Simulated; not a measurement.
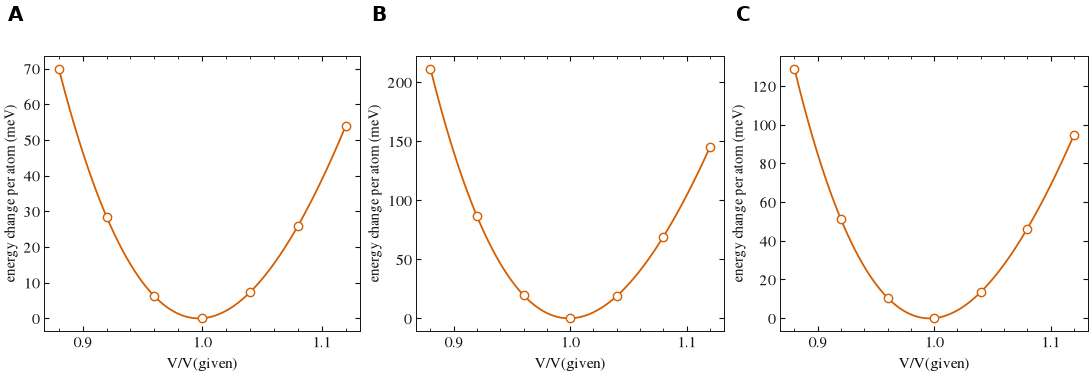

Each panel shows the energy change per atom against V/V(given) for one of these solids: Fe, Pm-3m (No. 221), 11.7 Å³/atom; Lu, P6_3/mmc (No. 194), 29.2 Å³/atom; Mo, P6_3/mmc (No. 194), 16.1 Å³/atom.

How it was computed, with an electronic-structure code: plane-wave DFT, scalar-relativistic PAW made under PBE with cores redone for the functional, no dispersion; the given relaxed cell is scaled uniformly, energy at zero smearing counts from the unscaled cell, pressure at the given Fermi-Dirac smearing is positive in compression. Level: PBE, no spin polarisation.

Which panel belongs to which solid?

Answer. A is Lu (energy change per atom from 0.00 meV to 69.97 meV, V0 29.09 Å³/atom, B0 46.5 GPa); B is Mo (energy change per atom from 0 meV to 211 meV, V0 16.1 Å³/atom, B0 239 GPa); C is Fe (energy change per atom from 0 meV to 129 meV, V0 11.64 Å³/atom, B0 209 GPa).

For Fe, limits of the calculation: held non-magnetic: a magnetic state may lie lower.

Timing: 21 timed runs behind this (PBE equation of state) needed 1.4 to 43 s of wall time each (median 4.6 s), on one thread (processor not recorded). The program was a development build.
